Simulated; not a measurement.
Ba2CdS3 (space group I4/mmm, No. 139): coordinates from a relaxation with DFT, r2SCAN, plane waves, PAW; the starting structure was generated, so it need not be a known form of this composition.

```cif
data_structure
_symmetry_space_group_name_H-M 'P 1'
_symmetry_Int_Tables_number 1
_cell_length_a 4.4330
_cell_length_b 4.4330
_cell_length_c 17.9088
_cell_angle_alpha 90.000
_cell_angle_beta 90.000
_cell_angle_gamma 90.000
_cell_volume 351.94
loop_
_atom_site_label
_atom_site_type_symbol
_atom_site_fract_x
_atom_site_fract_y
_atom_site_fract_z
_atom_site_occupancy
Ba1 Ba 0.50000 0.50000 0.33838 1
S1 S 0.50000 0.50000 0.15095 1
Ba2 Ba 0.00000 0.00000 0.16162 1
S2 S 0.00000 0.00000 0.00000 1
Cd1 Cd 0.50000 0.50000 0.00000 1
S3 S 0.00000 0.00000 0.34905 1
Ba3 Ba 0.00000 0.00000 0.83838 1
S4 S 0.00000 0.00000 0.65095 1
Ba4 Ba 0.50000 0.50000 0.66162 1
S5 S 0.50000 0.50000 0.50000 1
Cd2 Cd 0.00000 0.00000 0.50000 1
S6 S 0.50000 0.50000 0.84905 1
```

Describe how the polyhedra about Ba are linked (bonds: Ba–S below 3.8 Å).

Ba: BaS6 octahedron, sharing edges with eight neighbours and corners with five neighbours.

They form a three-dimensional framework of corner- and edge-sharing octahedra.

Centre to centre across a shared edge: 4.43 to 4.46 Å; across a shared corner: 5.79 to 6.27 Å.

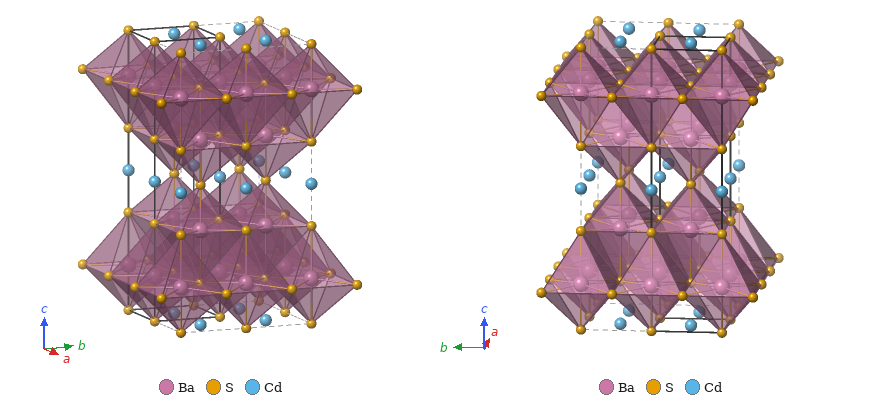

Polyhedra are drawn about Ba (bonds: Ba–S below 3.8 Å); other atoms are plain spheres. Two views of the same piece.
